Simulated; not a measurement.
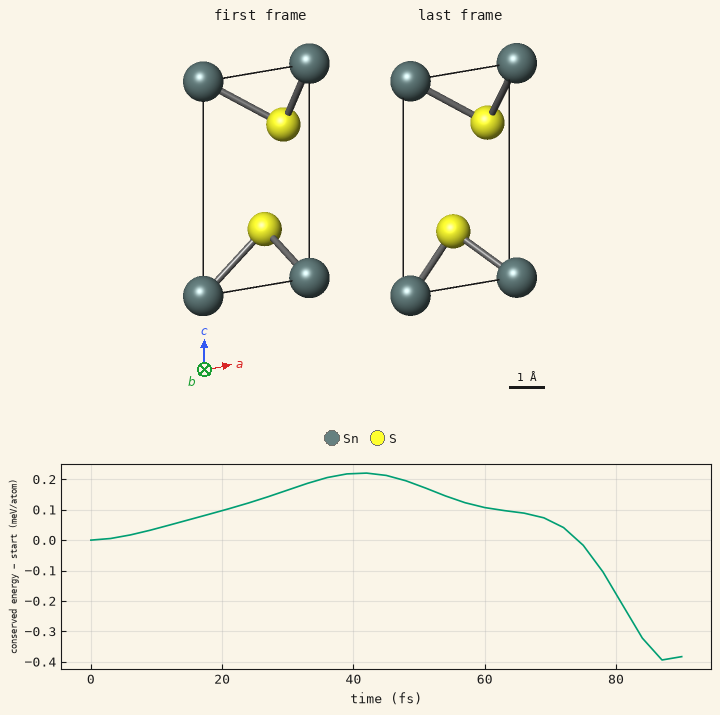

First-principles dynamics of a 3-atom cell of SnS₂ (built on the 3R (MoS2) bulk type), 90 fs long. The picture is a ball-and-stick view of the reduced simulation cell, seen along the b axis. Bonds to atoms that aren't drawn are left out. Lengths and directions refer to the drawn axes.

Theory: DFT, r2SCAN, plane waves, PAW. Run with plane-wave cutoff 500 eV; k-point mesh 4 × 4 × 4; Fermi-Dirac smearing 0.112 eV; Nosé-Hoover thermostat (NVT); set temperature 1300 K; time step 3 fs.

**Check the integration.**

The conserved quantity stays between −0.39 and 0.22 meV per atom of its start. A straight-line fit has a slope that amounts to −0.28 meV per atom over 90 fs (0.3 % of the mean kinetic energy), and the ripple about it is 0.3 % of the kinetic energy's fluctuation. With a drift under 2 % and a ripple under 7 %, the integration is accurate. Over the second half the temperature averages 1552 K (spread ±556 K). The potential energy still changes at the end, so equilibrium isn't shown. The potential energy in the second half lies on average 11.0 meV per atom below the first frame.

Time and hardware: the r2SCAN dynamics run behind this (3 atoms in its input) took 1.8 min of wall time on 4 threads of Arm Neoverse N1. Command: `dft run input.yaml --threads 4 --pin off --max-ram 3686MiB --backend cpu --events-out ev --progress --plain --runs-dir out`. The host was shared with other jobs. The program was a development build.
